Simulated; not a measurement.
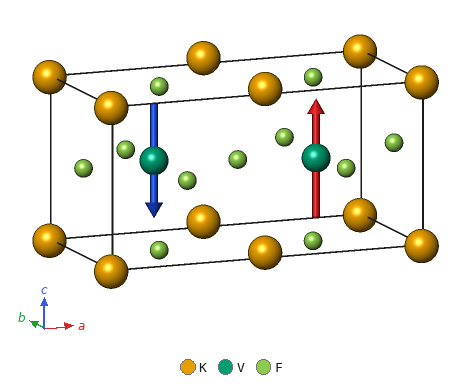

This spheres-only model is shown slightly off an axis. The lines enclose the simulation cell; boundary atoms appear with their images. Arrows are the site magnetic moments above 0.25 μB (those induced on non-metal atoms are left out); longer means larger, and red and blue are up and down (without spin-orbit coupling the axis itself is arbitrary).

This is the lowest state found for KVF$_{3}$. Theory: DFT, PAW plane waves, PBE+U. Numerical settings: a basis cut at 420 eV, k-points on a 3×5×5 grid, Fermi-Dirac smearing of 0.1 eV, U_eff = 5.26 eV on V d, inter-site V terms, collinear spins.

Classify the order and state the moments.

Answer. Antiferromagnetic (within this cell). Site moments: 1 V +2.2 μB and 1 V −2.0 μB. The net spin moment of the whole cell is 0.0 μB.

About the cell: it is a known structure type with the cell strained and the atoms shaken on purpose, and it is unrelaxed. It was the input of a calculation with the program.

At this level of theory the cell isn't at rest (compressed, at 10 GPa and force components up to 4.2 eV/Å), so its distances can differ from those at equilibrium, the more so the softer the solid, and its magnetic state may change on relaxation.

Run time: the run behind this (10 atoms in its input) took 68 s on 2 threads (processor not recorded). The program was a development build.
